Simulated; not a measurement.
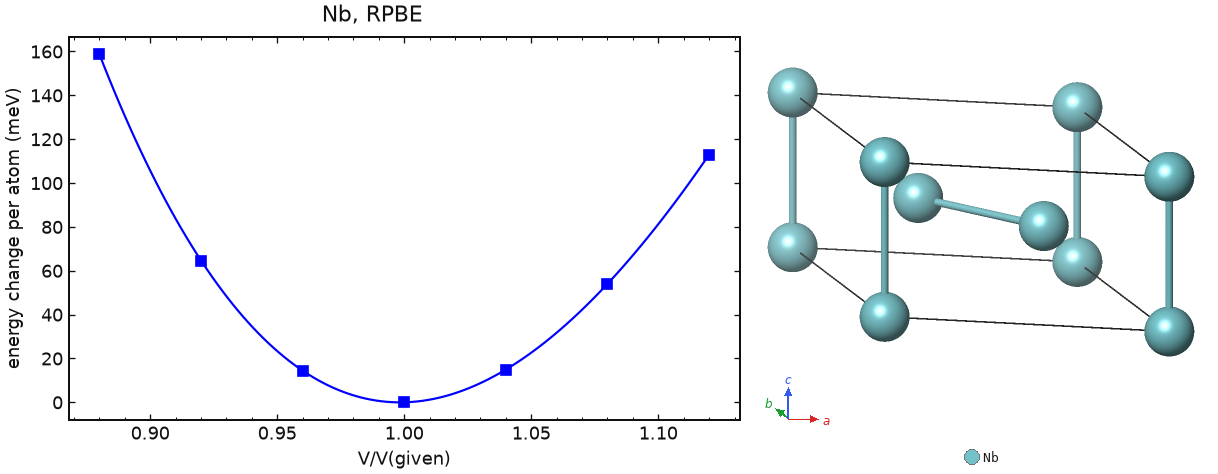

The plot gives the computed energy change per atom against V/V(given) for Nb, space group P6/mmm (No. 191). The conventional cell is drawn beside the plot.

Starting cell:
```
CELL_PARAMETERS angstrom
4.91198 0.00000 0.00000
-2.45599 4.25390 0.00000
0.00000 0.00000 2.70333
ATOMIC_POSITIONS crystal
Nb 0.00000 0.00000 0.00000
Nb 0.33333 0.66667 0.50000
Nb 0.66667 0.33333 0.50000
```

Calculation: plane-wave DFT, scalar-relativistic PAW made under PBE with cores redone for the functional, no dispersion; the given relaxed cell is scaled uniformly, energy at zero smearing counts from the unscaled cell, pressure at the given Fermi-Dirac smearing is positive in compression. Level: RPBE, no spin polarisation.

- wave cutoff: 420 eV
- smearing width: 0.1 eV
- k mesh: 8×8×13

V(given) is 18.83 Å³/atom.

From this curve and the settings, what does the calculation give for the pressure at the same points?

The pressure falls from 25.49 GPa at V/V(given) 0.88 to −14.20 GPa at 1.12, and changes sign near 1.00.

```json
{"V/V(given)": "0.88", "pressure (GPa)": "25.49"}
{"V/V(given)": "0.92", "pressure (GPa)": "15.24"}
{"V/V(given)": "0.96", "pressure (GPa)": "6.87"}
{"V/V(given)": "1.00", "pressure (GPa)": "-0.01"}
{"V/V(given)": "1.04", "pressure (GPa)": "-5.68"}
{"V/V(given)": "1.08", "pressure (GPa)": "-10.35"}
{"V/V(given)": "1.12", "pressure (GPa)": "-14.20"}
```

Run times: 7 timed runs behind this (RPBE equation of state; inputs of 3 atoms) needed 2 to 3.2 s of wall time each (median 2.3 s), on 2 threads of Arm Neoverse V1. The hosts were shared, and the program was a development build.
